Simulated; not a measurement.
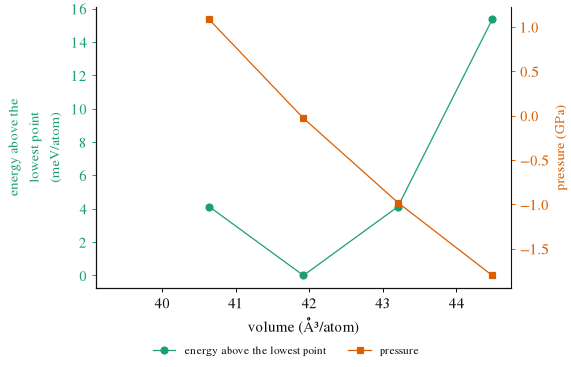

Plotted: energy above the lowest point and pressure against volume for Sb, space group Fd-3m (No. 227) (one of a set of cubic test structures, which need not be the stable phase).

Computed with a development build: equation of state of a cubic crystal from periodic Kohn-Sham density functional theory without spin, third-order Birch-Murnaghan fit to the free energies; pressure of the converged LAPW basis. Level: r2SCAN.

- structure type: diamond
- atoms in cell: 2
- space group number: 227
- lattice centring: face-centred primitive
- k mesh: 9×9×9
- occupation method: Fermi–Dirac
- occupation width: 0.1 eV
- datasets: all-electron LAPW
- density tolerance: 1e−09 eV
- bands: 28
- nucleus: point
- search for lower states: default

The point at volume 39.36 Å³/atom is left out of the plot. What does the calculation give there?

```tsv
volume (Å³/atom)	energy above the lowest point (meV/atom)	pressure (GPa)
39.36	17.8	2.371
```

Caveats: cubic model structure, not the ambient form.
